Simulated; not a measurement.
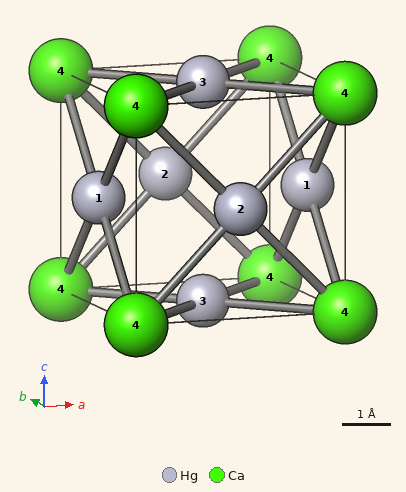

The input geometry (ball-and-stick view of the cell of the calculation, seen slightly off an axis; atoms are numbered from 1 in the order of the input).

## CaHg₃: geometry relaxation

System: CaHg₃ (Pm-3m, 4 atoms in the cell).
Method: DFT with r2SCAN, PAW plane waves, no spin polarisation.

The structure is a generated one, with these elements put on the sites of a known structure type; it need not be a known phase. Figures and captions count atoms from 1; the log counts them from 0 in places.

## What the program printed
```
Engine: dft, x86_64-unknown-linux-gnu
Pseudopotentials: kind: paw
Pseudopotential: Hg, paw, valence charge 20, recommended cutoff 500 eV (meta_gga), Hg.paw
Pseudopotential: Ca, paw, valence charge 10, recommended cutoff 500 eV (meta_gga), Ca.paw
Functional definition: r2SCAN
  parameter k0 = 0.174
  parameter k1 = 0.065
  parameter a1 = 4.9479
  exchange = r2scan_x(k0 = k0, k1 = k1, a1 = a1)
  correlation = r2scan_c
Crystal: 4 atoms, lattice volume = 99.127 Å³
Basis set: ecut = 500 eV, 2517 PW (Γ), exchange–correlation on 144×144×144 points (64 copies of the dense FFT grid, shifted against one another)
Bands: 42, of which v1, the nominal top of the filled ones, is band 35 counted from 1 (34 counted from 0)
Symmetry: 48 space group operations
Space group: Pm-3m (ITA 221), of the structure as read, at distance tolerance 1.4e-3 Å
k-points: 20 of 343
Non-local potential: Hg, projectors of the file, l = 0: 3, l = 1: 2, l = 2: 2, l = 3: 1
Non-local potential: Ca, projectors of the file, l = 0: 3, l = 1: 2, l = 2: 2
PAW form: soft (Blöchl's): semilocal exchange-correlation on the pseudo side does not see the compensation charge
PAW frozen core: Hg, regenerated for the run's functional (the file was generated under x = pbe(κ = 0.804, μ = 0.2195149727645171), c = pbe(β = 0.06672455060314922))
PAW frozen core: Ca, regenerated for the run's functional (the file was generated under x = pbe(κ = 0.804, μ = 0.2195149727645171), c = pbe(β = 0.06672455060314922))
PAW one-centre angular grid: Hg, 590 points (default); XC on 160 Gauss nodes
PAW one-centre angular grid: Ca, 302 points (default); XC on 160 Gauss nodes
Initial density: read from a saved state, or passed on in memory by an earlier SCF of this step, an earlier step, the calling program or the single point that the run made first
Initial wavefunctions: pseudopotential atomic-orbital guess
Functional: x = r2scan, c = r2scan; τ floored in thin density (d = 2e-4 eV/Å³)
iter 1 solved again at ethr=4.46e-6 eV; its pass at ethr=3.10e-3 eV (dr2=3.12e-3 eV) is discarded
SCF iter   1: F=-43306.803176 eV  HF=-43306.797946 eV  |F-HF|=5.23e-3  |Δ(HF+E_count)|=         —  Δρ=1.61e-3  dr2=2.77e-3  dr2_τ=5.88e-4  ethr=4.46e-6  ⟨swp⟩=2.0  Hψ=5124  notcnv=0
preconditioner: auto → Kerker (q_TF=auto, 2.575 Å⁻¹)  [metal: Δε(μ)=0.040 eV  Ē_g=11.998 eV  σ=0.100 eV  W_gap=0.10  n_scr=26 (ndim 8)  ℏωp=24.7 eV  f_vac=0.000  D(μ)=1.60/eV (n_scr^D=6)]
SCF iter   2: F=-43306.804301 eV  HF=-43306.804040 eV  |F-HF|=2.62e-4  |Δ(HF+E_count)|=   6.09e-3  Δρ=9.23e-4  dr2=1.16e-3  dr2_τ=4.75e-5  ethr=3.96e-6  ⟨swp⟩=2.0  Hψ=1390  notcnv=0
SCF iter   3: F=-43306.804579 eV  HF=-43306.804529 eV  |F-HF|=5.00e-5  |Δ(HF+E_count)|=   4.89e-4  Δρ=3.32e-4  dr2=2.55e-4  dr2_τ=5.63e-6  ethr=1.66e-6  ⟨swp⟩=2.0  Hψ=1302  notcnv=0
SCF iter   4: F=-43306.804649 eV  HF=-43306.804643 eV  |F-HF|=6.48e-6  |Δ(HF+E_count)|=   1.14e-4  Δρ=1.01e-4  dr2=1.94e-5  dr2_τ=8.07e-7  ethr=3.65e-7  ⟨swp⟩=2.0  Hψ=1318  notcnv=0
SCF iter   5: F=-43306.804652 eV  HF=-43306.804651 eV  |F-HF|=6.49e-7  |Δ(HF+E_count)|=   8.58e-6  Δρ=3.04e-5  dr2=1.34e-6  dr2_τ=3.23e-8  ethr=2.78e-8  ⟨swp⟩=2.0  Hψ=1242  notcnv=0
SCF iter   6: F=-43306.804652 eV  HF=-43306.804652 eV  |F-HF|=7.97e-8  |Δ(HF+E_count)|=   8.84e-7  Δρ=1.01e-5  dr2=1.33e-7  dr2_τ=7.50e-9  ethr=1.91e-9  ⟨swp⟩=2.0  Hψ=1296  notcnv=0
SCF iter   7: F=-43306.804652 eV  HF=-43306.804652 eV  |F-HF|=4.82e-9  |Δ(HF+E_count)|=   1.25e-7  Δρ=2.74e-6  dr2=1.31e-8  dr2_τ=6.33e-10  ethr=1.43e-10  ⟨swp⟩=9.2  Hψ=5090  notcnv=0
SCF 1 converged in 7 iterations: F = -43306.804652 eV  dr2 = 1.31e-8
  greatest PAW one-centre occupation: 1.001 electrons in one spin orbital (limit 2), on the Hg atom at site 2 (counted from 0), in its partial waves of l = 0
relax step   1: F+E_penalty+E_count = -43306.80465228 eV  Δ(F+E_penalty+E_count) = +0.000e0 eV  max|allowed force component| = 8.559e-29 eV/Å  Δτ_max = 0.0000 Å  P = +0.536 GPa  Ω = 99.127 Å³  (7 SCF iters, dr2 threshold 1.00e-7 eV, accepted)
Crystal: 4 atoms, lattice volume = 100.456 Å³
Initial density: handed on by an earlier stage of this run
Initial wavefunctions: those handed on with the density
iter 1 solved again at ethr=3.61e-6 eV; its pass at ethr=3.10e-3 eV (dr2=2.53e-3 eV) is discarded
SCF iter   1: F=-43306.804358 eV  HF=-43306.783790 eV  |F-HF|=2.06e-2  |Δ(HF+E_count)|=         —  Δρ=1.15e-3  dr2=2.67e-3  dr2_τ=1.72e-2  ethr=3.61e-6  ⟨swp⟩=2.0  Hψ=3731  notcnv=0
preconditioner: auto → Kerker (q_TF=auto, 2.569 Å⁻¹)  [metal: Δε(μ)=0.057 eV  Ē_g=11.972 eV  σ=0.100 eV  W_gap=0.14  n_scr=26 (ndim 8)  ℏωp=24.6 eV  f_vac=0.000  D(μ)=1.61/eV (n_scr^D=6)]
SCF iter   2: F=-43306.805786 eV  HF=-43306.806614 eV  |F-HF|=8.29e-4  |Δ(HF+E_count)|=   2.28e-2  Δρ=5.54e-4  dr2=1.08e-3  dr2_τ=2.50e-5  ethr=3.61e-6  ⟨swp⟩=2.0  Hψ=1506  notcnv=0
SCF iter   3: F=-43306.806084 eV  HF=-43306.806381 eV  |F-HF|=2.97e-4  |Δ(HF+E_count)|=   2.33e-4  Δρ=3.27e-4  dr2=4.27e-4  dr2_τ=8.62e-6  ethr=1.54e-6  ⟨swp⟩=1.9  Hψ=949  notcnv=0
SCF iter   4: F=-43306.806251 eV  HF=-43306.806252 eV  |F-HF|=1.31e-6  |Δ(HF+E_count)|=   1.29e-4  Δρ=9.80e-5  dr2=1.68e-5  dr2_τ=1.25e-6  ethr=6.10e-7  ⟨swp⟩=2.0  Hψ=1345  notcnv=0
SCF iter   5: F=-43306.806264 eV  HF=-43306.806265 eV  |F-HF|=5.91e-7  |Δ(HF+E_count)|=   1.26e-5  Δρ=3.37e-5  dr2=2.58e-6  dr2_τ=5.69e-8  ethr=2.40e-8  ⟨swp⟩=2.0  Hψ=1304  notcnv=0
SCF iter   6: F=-43306.806265 eV  HF=-43306.806265 eV  |F-HF|=1.04e-8  |Δ(HF+E_count)|=   9.37e-8  Δρ=7.89e-6  dr2=1.05e-7  dr2_τ=4.70e-9  ethr=5.71e-10  ⟨swp⟩=8.4  Hψ=5866  notcnv=0
SCF 2 converged in 6 iterations: F = -43306.806265 eV  dr2 = 1.05e-7
relax step   2: F+E_penalty+E_count = -43306.80626509 eV  Δ(F+E_penalty+E_count) = -1.613e-3 eV  max|allowed force component| = 1.032e-29 eV/Å  Δτ_max = 0.0000 Å  P = -0.029 GPa  Ω = 100.456 Å³  energy of the carried Pulay correction = -4.565e-4 eV  (6 SCF iters, dr2 threshold 4.00e-7 eV, accepted)
Initial wavefunctions: pseudopotential atomic-orbital guess (no wavefunctions were taken with the density)
iter 1 solved again at ethr=6.13e-8 eV; its pass at ethr=3.10e-3 eV (dr2=4.29e-5 eV) is discarded
SCF iter   1: F=-43306.806740 eV  HF=-43306.806441 eV  |F-HF|=2.99e-4  |Δ(HF+E_count)|=         —  Δρ=1.57e-4  dr2=6.78e-7  dr2_τ=1.50e-6  ethr=6.13e-8  ⟨swp⟩=3.0  Hψ=5863  notcnv=0
preconditioner: auto → Kerker (q_TF=auto, 2.569 Å⁻¹)  [metal: Δε(μ)=0.062 eV  Ē_g=11.949 eV  σ=0.100 eV  W_gap=0.15  n_scr=26 (ndim 8)  ℏωp=24.6 eV  f_vac=0.000  D(μ)=1.60/eV (n_scr^D=6)]
SCF iter   2: F=-43306.806755 eV  HF=-43306.806669 eV  |F-HF|=8.58e-5  |Δ(HF+E_count)|=   2.28e-4  Δρ=7.97e-5  dr2=2.12e-7  dr2_τ=2.96e-6  ethr=9.68e-10  ⟨swp⟩=2.0  Hψ=1323  notcnv=0
SCF iter   3: F=-43306.806755 eV  HF=-43306.806755 eV  |F-HF|=1.17e-8  |Δ(HF+E_count)|=   8.60e-5  Δρ=3.17e-6  dr2=1.83e-8  dr2_τ=1.01e-9  ethr=3.03e-10  ⟨swp⟩=2.0  Hψ=1323  notcnv=0
SCF iter   4: F=-43306.806755 eV  HF=-43306.806755 eV  |F-HF|=8.52e-9  |Δ(HF+E_count)|=   7.44e-9  Δρ=1.22e-6  dr2=1.88e-9  dr2_τ=5.73e-10  ethr=2.62e-11  ⟨swp⟩=2.0  Hψ=1322  notcnv=0
SCF iter   5: F=-43306.806755 eV  HF=-43306.806755 eV  |F-HF|=1.31e-10  |Δ(HF+E_count)|=   9.26e-9  Δρ=3.81e-7  dr2=2.57e-10  dr2_τ=2.32e-11  ethr=2.69e-12  ⟨swp⟩=2.0  Hψ=1323  notcnv=0
SCF iter   6: F=-43306.806755 eV  HF=-43306.806755 eV  |F-HF|=2.18e-11  |Δ(HF+E_count)|=  2.18e-10  Δρ=1.73e-7  dr2=3.00e-11  dr2_τ=4.23e-12  ethr=1.00e-12  ⟨swp⟩=6.8  Hψ=3888  notcnv=0
SCF 3 converged in 6 iterations: F = -43306.806755 eV  dr2 = 3.00e-11
relax step   3: F+E_penalty+E_count = -43306.80675516 eV  Δ(F+E_penalty+E_count) = -4.901e-4 eV  max|allowed force component| = 1.141e-29 eV/Å  Δτ_max = 0.0000 Å  P = -0.026 GPa  Ω = 100.456 Å³  stress off target by 2.56e-2 GPa  SCF on the basis re-selected at this cell (its energy is not comparable with the rows above)  (6 SCF iters)
```

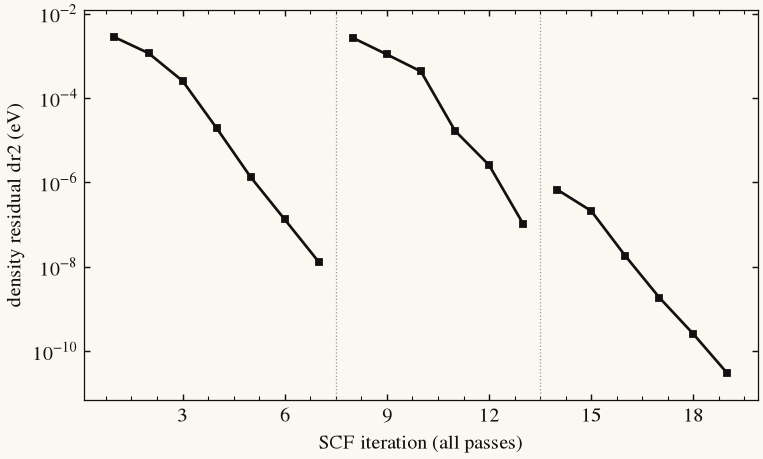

Convergence of the self-consistent field: density residual dr2 against the SCF iteration. The dotted lines part the SCF passes of the relaxation: geometry steps, rejected trials and re-solves on a re-selected basis. The passes take 7, 6 and 6 iterations.

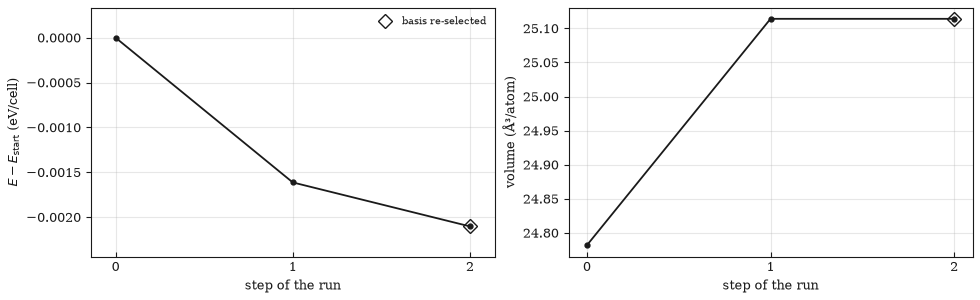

Progress of the relaxation, step by step (the first geometry is step 0 here and step 1 in the log). Over 1 geometry step the energy falls by 1.6 meV per cell of the calculation. All forces vanish by symmetry, so only the cell relaxes. The pressure goes from 0.54 to −0.03 GPa. The atoms keep their places relative to the cell (all moves are under 0.005 Å). Cell: a = b = c 4.628 → 4.649 Å (+0.4 %). Volume +1.3 %. Among the contacts that change: Hg1–Ca4 3.273 → 3.287 Å. The space group stays Pm-3m (No. 221). A last SCF at the same geometry on a re-selected plane-wave basis shifts the energy by −0.5 meV per cell of the calculation. (Atoms are counted from 1 in the order of the input.)

```
basis re-selected at this cell: Δ(F+E_penalty+E_count) = -4.901e-4 eV, ΔP = +0.003 GPa vs the last step (what re-selecting the basis moved, of the pressure what is left beyond the Pulay correction that the steps carried, after the strain that the cell walked since its last selection, with what the two solves' SCF thresholds leave and, on support functions, any second-order correction that the steps lacked; it is no measure of the basis error at this ecutwfc). This SCF's stress stands 2.56e-2 GPa from its target on what of the cell is left free (relax.cell.stress_tol is 5.00e-2 GPa) and its largest allowed force component is 1.14e-29 eV/Å (relax.f_tol is 1.00e-2 eV/Å): within both
SCF converged after 6 iterations
Free energy (F): -43306.806755 eV
Harris-Foulkes:  -43306.806755 eV  (|F-HF|=2.18e-11)
Internal energy: -43306.754697 eV  (E = F + TS)
E sigma→0 (E₀):  -43306.780726 eV
Entropy (-TS):   -0.052058 eV (-13.015 meV/atom)
Fermi energy:    13.006418 eV
--- Per-component energies (eV) ---
  E_band       = -1460.459530
  E_kinetic    = 2091.976168
  E_local      = -8960.416069  (includes V_loc(G=0)·N_el)
  E_nonlocal   = 281.540466
  E_hartree    = 3782.432888
  E_xc         = -763.251525
  E_vxc        = -1067.121316  (∫ρ·V_xc dr)
  E_paw        = -30777.671500  (= ΣΔE_a)
  E_vpaw       = -1444.183560  (= ΣTr[D̂ρ^β])
  E_aug_tail   = 0.001174  (compensation charges beyond the density's cutoff)
  E_vtau       = 72.877751  (kinetic-family band-sum trace: ∫τ·v_τ [+ j·A + Jᵃ·Aᵃ] dr)
  E_ewald      = -8960.698851
  E_core_change = -0.667448  (= ΣΔE_core)
  E_smearing   = -0.052058  (= −TS)
  E_closure    = 0.000000  (closes the sum)
  Σ components = -43306.806755   (vs F -43306.806755, Δ=0.00e0)
--- Forces (eV/Å), atoms counted from 1 ---
  atom   1  Hg    -0.00000000    -0.00000000     0.00000000
  atom   2  Hg     0.00000000    -0.00000000     0.00000000
  atom   3  Hg    -0.00000000    -0.00000000    -0.00000000
  atom   4  Ca    -0.00000000    -0.00000000    -0.00000000
  max |Σ_I F_I| component: 3.01e-29 eV/Å
--- Stress (GPa, compression-positive) ---
       -0.025570      -0.000000       0.000000
       -0.000000      -0.025570       0.000000
        0.000000       0.000000      -0.025570
  P = ⅓ Tr σ = -0.0256 GPa (-0.256 kbar)
--- Band table (eV; the first three rows and the last of 20) ---
  k-point 0: bands = ["-104.6966", "-104.6957", "-104.6957", "-52.5290", "-52.5290", "-52.5290", "-52.5250", "-52.5250", "-52.5250", "-52.4712", "-52.4712", "-52.4712", "-30.5455", "-10.6775", "-10.6775", "-10.6775", "4.1541", "4.6381", "4.6465", "4.6465", "4.6465", "4.7568", "4.7568", "5.5152", "5.5152", "5.5152", "5.9542", "5.9542", "6.1960", "6.3974", "6.3974", "6.3974", "11.7574", "11.7574", "13.0148", "13.0148", "13.0148", "16.7541", "16.7541", "16.7541", "17.4114", "17.4114"]
  k-point 1: bands = ["-104.6965", "-104.6958", "-104.6957", "-52.5287", "-52.5287", "-52.5287", "-52.5251", "-52.5251", "-52.5250", "-52.4715", "-52.4714", "-52.4714", "-30.5454", "-10.6811", "-10.6777", "-10.6777", "4.3096", "4.6693", "4.7020", "4.7051", "4.7051", "4.7915", "4.8287", "5.4901", "5.5196", "5.5196", "5.9069", "5.9552", "6.1481", "6.2831", "6.2831", "6.3975", "10.4517", "11.8281", "13.1556", "13.1556", "14.1074", "16.4646", "16.5800", "16.5800", "16.7378", "17.5262"]
  k-point 2: bands = ["-104.6964", "-104.6959", "-104.6957", "-52.5280", "-52.5280", "-52.5280", "-52.5255", "-52.5255", "-52.5251", "-52.4723", "-52.4717", "-52.4717", "-30.5452", "-10.6893", "-10.6781", "-10.6781", "4.6563", "4.7263", "4.7972", "4.8733", "4.8733", "5.0203", "5.0515", "5.4277", "5.5240", "5.5240", "5.7973", "5.9394", "6.0023", "6.0023", "6.0294", "6.3977", "8.7656", "12.0366", "13.4494", "13.4494", "15.1734", "15.1780", "16.4261", "16.4261", "16.7017", "17.6508"]
  k-point 19: bands = ["-104.6960", "-104.6960", "-104.6960", "-52.5341", "-52.5340", "-52.5340", "-52.5184", "-52.5184", "-52.5183", "-52.4882", "-52.4654", "-52.4654", "-30.5443", "-10.6889", "-10.6882", "-10.6882", "4.6529", "4.7127", "4.7127", "4.7180", "5.1522", "5.1522", "5.2046", "5.5635", "5.6288", "5.6288", "5.6550", "5.6550", "6.1731", "6.1731", "6.2550", "8.8949", "9.7368", "9.7368", "11.5166", "11.9885", "11.9885", "12.4497", "16.9835", "16.9835", "17.6320", "17.7747"]
--- Relaxed structure (2 steps of the walk, 2 accepted, 1 SCFs on fresh bases) ---
  F+E_penalty+E_count = -43306.80675516 eV   max|allowed force component| = 1.141e-29 eV/Å   (the final SCF, on the basis selected at the relaxed cell)
  cell:  # Å, volume = 100.4562 Å³
    - [4.648637081020685, -6.419766481290786e-35, 1.6049416203226964e-34]
    - [-6.419766481290786e-35, 4.648637081020685, 3.209883240645393e-35]
    - [-9.62964972193618e-35, 3.209883240645393e-35, 4.648637081020685]
  atoms:
    - { symbol: Hg, position: [-2.2757827185782022e-36, 0.5, 0.5] }
    - { symbol: Hg, position: [0.5, 1.0837060564658154e-37, 0.5] }
    - { symbol: Hg, position: [0.5, 0.5, 4.876677254096099e-37] }
    - { symbol: Ca, position: [-2.2757827185782032e-36, -7.585942395260676e-37, -8.127795423493582e-37] }
--- Löwdin populations: 4 sites ---
  site symbol       q [e]
     0     Hg     19.7328
     1     Hg     19.7328
     2     Hg     19.7328
     3     Ca      9.0555
  spilling = 0.024942 (of n_electrons = 70.000000)
--- Bader charges: 4 sites ---
  site symbol  charge [e]  shift [e]
     0     Hg     -0.4729     0.0000
     1     Hg     -0.4729     0.0000
     2     Hg     -0.4729     0.0000
     3     Ca      1.4188     0.0000
  estimated error of the sums over rays = 9.4e-5 e
```

## Trajectory as extended XYZ (Å, eV, eV/Å), 3 frames, from step=1 to step=3
```
4
Lattice="4.6280 0.0000 0.0000 0.0000 4.6280 0.0000 0.0000 0.0000 4.6280" Properties=species:S:1:pos:R:3:forces:R:3 step=1 energy=-43306.80465 pressure_GPa=0.54
Hg    0.0000    2.3140    2.3140    0.0000   0.0000   0.0000
Hg    2.3140    0.0000    2.3140    0.0000   0.0000   0.0000
Hg    2.3140    2.3140    0.0000    0.0000   0.0000   0.0000
Ca    0.0000    0.0000    0.0000    0.0000   0.0000   0.0000
4
Lattice="4.6486 0.0000 0.0000 0.0000 4.6486 0.0000 0.0000 0.0000 4.6486" Properties=species:S:1:pos:R:3:forces:R:3 step=2 energy=-43306.80626 pressure_GPa=-0.03
Hg    0.0000    2.3243    2.3243    0.0000   0.0000   0.0000
Hg    2.3243    0.0000    2.3243    0.0000   0.0000   0.0000
Hg    2.3243    2.3243    0.0000    0.0000   0.0000   0.0000
Ca    0.0000    0.0000    0.0000    0.0000   0.0000   0.0000
4
Lattice="4.6486 0.0000 0.0000 0.0000 4.6486 0.0000 0.0000 0.0000 4.6486" Properties=species:S:1:pos:R:3:forces:R:3 step=3 energy=-43306.80675 pressure_GPa=-0.03
Hg    0.0000    2.3243    2.3243    0.0000   0.0000   0.0000
Hg    2.3243    0.0000    2.3243    0.0000   0.0000   0.0000
Hg    2.3243    2.3243    0.0000    0.0000   0.0000   0.0000
Ca    0.0000    0.0000    0.0000    0.0000   0.0000   0.0000
```

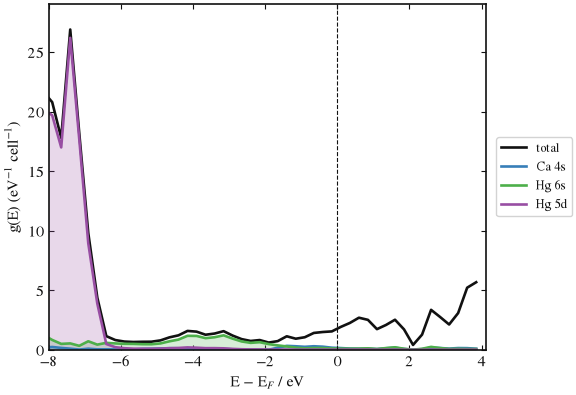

Density of states (projected on Löwdin-orthogonalised atomic shells), with energies from the Fermi level. There are states at the Fermi level: a metal at this level of theory.

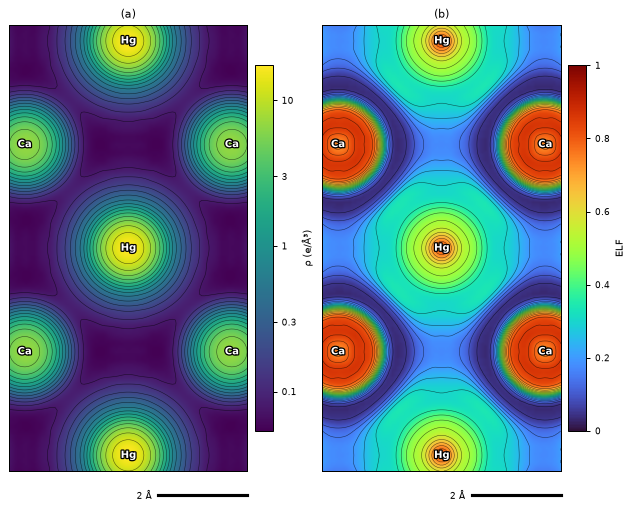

(a) valence electron density; (b) electron localisation function on the (010) plane of the conventional cell. The section cuts through Hg and Ca sites. Ca–Hg (3.29 Å): the density is about 0.11 e/Å³ at the midpoint, with its minimum of 0.09 e/Å³ about 1.4 Å from Ca; the ELF is about 0.20 at the midpoint; no shared electron pair. Away from the nuclei the density in this plane falls to 0.05 e/Å³ at its lowest. The strong features right at Hg and Ca lie inside the PAW spheres (semicore, d or f shells) and say nothing about bonding. In a PAW calculation such maps are meaningful between the atoms, not at the nuclei.

This output came from the following input.

## Input file
```yaml
crystal:
  lattice:
    - [4.628047, 0.0, 0.0]
    - [0.0, 4.628047, 0.0]
    - [0.0, 0.0, 4.628047]
  atoms:
    - { symbol: Hg, position: [0.0, 0.5, 0.5] }
    - { symbol: Hg, position: [0.5, 0.0, 0.5] }
    - { symbol: Hg, position: [0.5, 0.5, 0.0] }
    - { symbol: Ca, position: [0.0, 0.0, 0.0] }
  symmetry: { tolerance: 0.0003 }
kpoints:
  mp_grid: { grid: [7, 7, 7], shift: [0, 0, 0] }
magnetization:
  spin_polarized: false
scf:
  occupations: { method: fermi_dirac }
  lower_state_search: "off"
hamiltonian:
  pseudopotentials: { kind: paw }
  xc: r2scan
basis:
  ecutwfc: 500
  fft_grid_basis: typed
relax:
  max_steps: 60
  cell: { p_target: 0.0 }
output:
  forces: true
  stress: true
  eigenvalues: true
  bader: true
  populations: true
  elf: true
  write_potential: true
  volumetric_format: npy
  dos:
    e_range: [-12, 8]
    de: 0.05
    projected: { site_lists: { Ca: [Ca], Hg: [Hg] } }
  write_density: true
checkpoint:
  read: saved_state
```

Launched with:
```bash
dft run input.yaml --threads 2 --pin off --max-ram 2560MiB --backend cpu --events-out ev --progress --plain --runs-dir out
```

## Summary

- outcome: converged
- space group (tolerance 0.01 Å): Pm-3m (221)
- electrons treated: 70
- free energy: −43306.8068 eV
- Fermi energy: 13.006 eV
- pressure: −0.03 GPa
- final volume: 100.46 Å³
- electronic character: metal
- largest force (length of the vector) at the end: under 0.001 eV/Å
- final cell: a = 4.649 Å, b = 4.649 Å, c = 4.649 Å, α = 90.00°, β = 90.00°, γ = 90.00°
- hardware: 2 threads of AMD EPYC (Zen 3), 64 GiB of memory available, shared host
- wall time: 21 s (CPU time 43 s)
- peak memory: 0.68 GiB

## Remarks

Spin–orbit coupling is left out, which matters for Hg.
